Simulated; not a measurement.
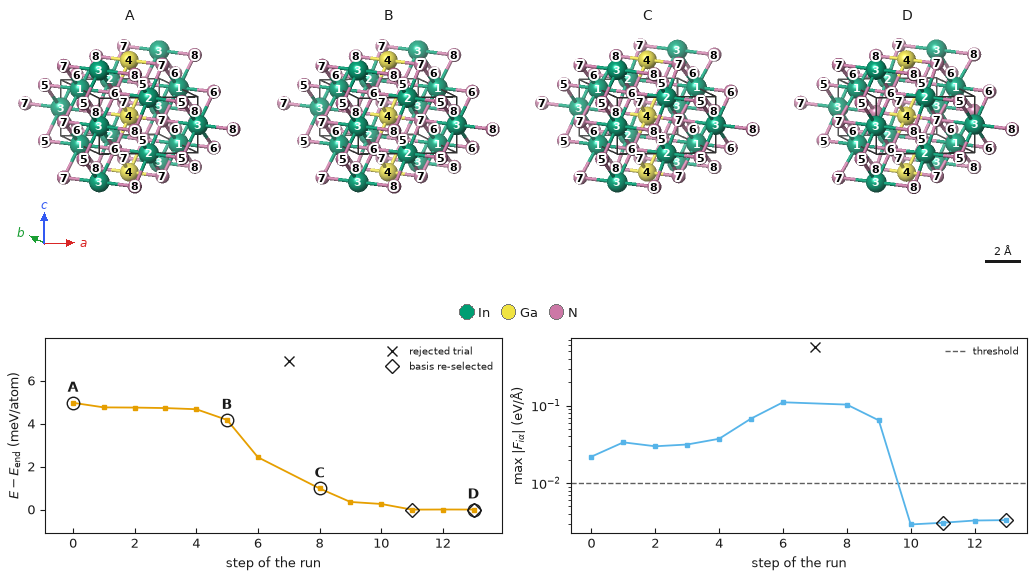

Frames of a relaxation of solid In$_{3}$GaN$_{4}$ (a generated structure, set up in Cmmm), marked on the history of the run. A ball-and-stick model of the cell of the calculation, seen slightly off an axis.

Method: DFT PBE, scalar-relativistic, plane waves, PAW. Set-up: plane-wave cutoff 420 eV; k-point mesh 8 × 8 × 12; occupations gaussian; smearing width 0.01 eV; no spin polarisation; cell and atoms relaxed; force threshold 0.01 eV/Å; at most 80 steps.

Question: Describe the path.

Answer: After 10 accepted moves (13 points after the start) the energy has fallen by 5.0 meV per atom. The largest force component goes from 0.022 to 0.0033 eV/Å. The pressure goes from −0.54 to −0.02 GPa. The line search rejected the trial step at point 7 of the run, counted from 0. The SCF was repeated twice at an unchanged geometry on a basis and grid sized afresh for the cell, which shifted the energy by 0.3 meV per atom at most. The largest moves relative to the cell, 0.15 Å, are those of N7 and N8. N7 goes along [−1 1 0]. In and Ga stay in place. The drawn cell changes as follows: a = b 5.650 → 5.633 Å (−0.3 %), c 3.264 → 3.293 Å (+0.9 %), γ 109.3° → 108.7°; the volume changes by +0.7 %. Some distances before and after: Ga4–N7 2.223 → 2.054 Å, In3–N7 2.386 → 2.523 Å, Ga4–N5 2.244 → 2.345 Å, In3–N5 2.377 → 2.306 Å. Among the angles between lasting bonds that change: In1–N7–In2 176.0° → 168.5°, N5–In3–N5 86.7° → 91.1°, In3–N6–In3 86.7° → 91.1°. The space group stays Cmmm (No. 65). Energy changes below include the shifts from bases selected anew. From step 0 to 5: N atoms move most (0.03 Å), volume −0.3 %, energy −0.8 meV per atom. From step 5 to 8: N atoms move most (0.08 Å), volume +0.7 %, energy −3.2 meV per atom. From step 8 to 13: N atoms move most (0.04 Å), volume +0.3 %, energy −1.0 meV per atom.

| step | E − E(0), meV/atom | largest force component, eV/Å | pressure, GPa | volume, Å³/atom | note |
| --- | --- | --- | --- | --- | --- |
| 0 | 0.00 | 0.0220 | -0.54 | 12.292 |  |
| 1 | -0.21 | 0.0336 | 0.12 | 12.244 |  |
| 2 | -0.22 | 0.0299 | 0.08 | 12.247 |  |
| 3 | -0.25 | 0.0315 | 0.02 | 12.251 |  |
| 4 | -0.30 | 0.0374 | 0.03 | 12.251 |  |
| 5 | -0.80 | 0.0680 | 0.10 | 12.252 |  |
| 6 | -2.54 | 0.1105 | 0.32 | 12.261 |  |
| 7 | 1.92 | 0.5766 | 2.51 | 12.311 | rejected |
| 8 | -3.99 | 0.1031 | -0.18 | 12.333 |  |
| 9 | -4.62 | 0.0646 | 0.15 | 12.371 |  |
| 10 | -4.71 | 0.0029 | -0.01 | 12.372 |  |
| 11 | -4.97 | 0.0031 | 0.01 | 12.372 | same geometry, new basis |
| 12 | -4.97 | 0.0033 | -0.02 | 12.375 |  |
| 13 | -4.97 | 0.0033 | -0.02 | 12.375 | same geometry, new basis |

Cost: the PBE cell relaxation behind this (8 atoms in its input) needed 11 min of wall time on one thread of Arm Neoverse V2, with a peak memory of 0.73 GiB. Launch command: `dft run input.yaml --threads 1 --pin off --max-ram 2560MiB --backend cpu --events-out ev --progress --plain --runs-dir out`. The host was shared, so the time is rough. The program was a development build.
